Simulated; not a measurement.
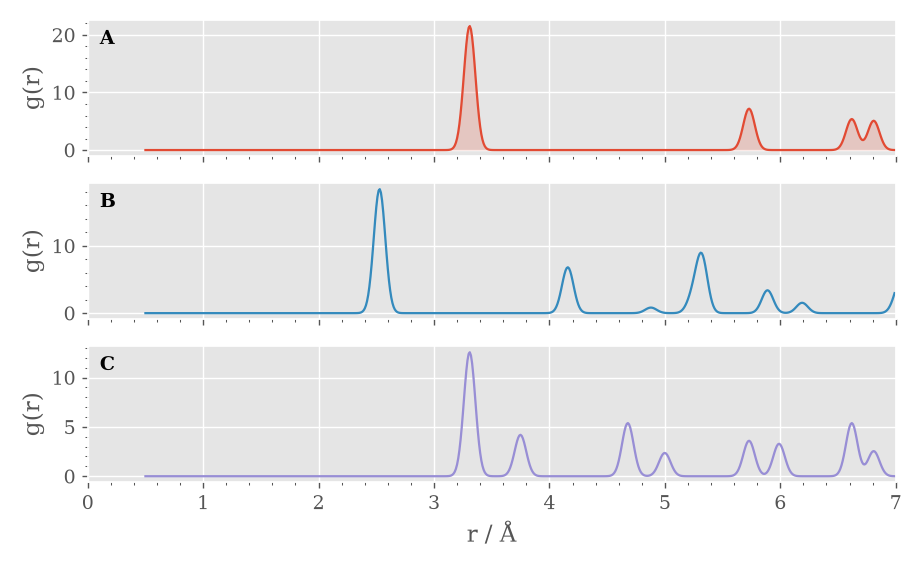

Calculated partial radial distribution functions of MoSe₂, each distance broadened by a Gaussian of σ = 0.05 Å. It is based on the input geometry of an electronic-structure calculation (not necessarily at equilibrium); the starting structure was generated, so it need not be a known form of this composition.

```cif
data_structure
_symmetry_space_group_name_H-M 'P 1'
_symmetry_Int_Tables_number 1
_cell_length_a 3.3083
_cell_length_b 3.3083
_cell_length_c 19.5994
_cell_angle_alpha 90.000
_cell_angle_beta 90.000
_cell_angle_gamma 120.000
_cell_volume 185.77
loop_
_atom_site_label
_atom_site_type_symbol
_atom_site_fract_x
_atom_site_fract_y
_atom_site_fract_z
_atom_site_occupancy
Mo1 Mo 0.00000 0.00000 0.00002 1
Se1 Se 0.33333 0.66667 0.24884 1
Se2 Se 0.66667 0.33333 0.08447 1
Mo2 Mo 0.66667 0.33333 0.33336 1
Se3 Se 0.00000 0.00000 0.58217 1
Se4 Se 0.33333 0.66667 0.41781 1
Mo3 Mo 0.33333 0.66667 0.66669 1
Se5 Se 0.66667 0.33333 0.91550 1
Se6 Se 0.00000 0.00000 0.75114 1
```

Q: Assign each lettered curve to its atom pair.

A: panel A is Mo–Mo (first distance 3.31 Å); panel B is Mo–Se (first distance 2.53 Å); panel C is Se–Se (first distance 3.31 Å).

Q: Give the first two coordination shells of each pair (distances closer than 0.12 Å counted as one shell; neighbours averaged over all atoms of the first element).

A:
| pair | first shell (Å) | neighbours in it | second shell (Å) | neighbours in the second |
| --- | --- | --- | --- | --- |
| Mo–Mo | 3.31 | 6 Mo per Mo | 5.73 | 6 |
| Mo–Se | 2.53 | 6 Se per Mo | 4.16 | 6 |
| Se–Se | 3.31 | 7 Se per Se | 3.75 | 3 |

Cost: the calculation behind this (3 atoms in its input) took 2.5 min of wall time on 2 threads (processor not recorded). Command: `dft run input.yaml --threads 2 --pin off --max-ram 3686MiB --backend cpu --events-out ev --progress --plain --runs-dir out`. The program was a development build.
